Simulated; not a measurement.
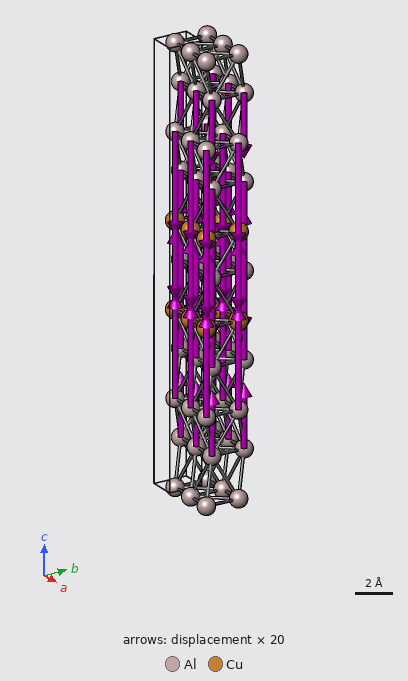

A relaxation of crystalline Al4Cu (a generated structure, set up in P-6m2) (coarse preliminary run). The starting structure is drawn; purple arrows show the displacements (the part carried along by the change of the cell is left out), 20 times their true length.

The picture is a ball-and-stick view of the cell of the calculation, repeated 3 × 2 × 1 with one cell outlined, seen slightly off an axis.

Computed with DFT PBE, scalar-relativistic, plane waves, PAW. (plane-wave cutoff 420 eV; k-point mesh 6 × 6 × 1; occupations gaussian; smearing width 0.1 eV; no spin polarisation; cell and atoms relaxed; force threshold 0.04 eV/Å; at most 70 steps)

Atoms of which element are displaced furthest, and by how much?

Answer. Aluminium: up to 0.42 Å, against 0.22 Å for copper.

What did the optimiser do to the structure, and how much energy did it gain?

Answer. The largest moves relative to the cell, 0.42 Å, are those of Al atoms. By element the largest moves are Al 0.42 Å, Cu 0.22 Å. The drawn cell changes as follows: a = b 2.652 → 2.860 Å (+7.8 %), c 24.715 → 22.023 Å (−10.9 %); the volume changes by +3.6 %. Near-neighbour distances that change, for instance: Al–Cu 2.907 → 2.578 Å, Al–Cu 2.907 → 2.600 Å, Al–Al 2.652 → 2.860 Å, Cu–Cu 2.652 → 2.860 Å. The space group stays P-6m2 (No. 187). Over 6 accepted moves (7 points after the start) the energy falls by 1.530 eV per cell of the calculation. Largest force component: 0.51 eV/Å at the start, 0.036 eV/Å at the end. Pressure: 5.33 GPa at the start and −0.02 GPa at the end. At 1 point the geometry stayed and the basis and grid were re-selected for the new cell (energy shift of 16.3 meV per cell of the calculation at most each time). Cost: 58 s on 1 thread of Intel(R) Xeon(R) Processor @ 2.70GHz, with other jobs on the host, peak memory 0.4 GiB.

Limits of the set-up: the k-point mesh may be coarse for a cell with partly filled bands.
